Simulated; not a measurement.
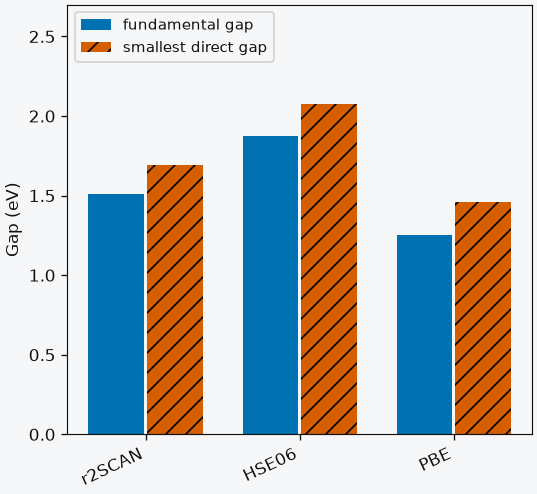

Gaps of InGaP$_{2}$, space group P-4m2, 4 atoms in the cell, hydrostatic strain −5.9%, at several levels of theory on one cell (plane waves and PAW; edges over the mesh and the special points).

> How does the gap depend on the level, and does its kind change?

In rising order: PBE 1.26 eV, r2SCAN 1.51 eV and HSE06 1.87 eV. It is indirect at every level.

Wall times with 4 atoms in the input: PBE single point, 2.2 s; r2SCAN single point, 5 s; HSE06 single point, 40 s. They ran on 4 threads (processor not recorded). This isn't a like-for-like benchmark. The program was a development build.
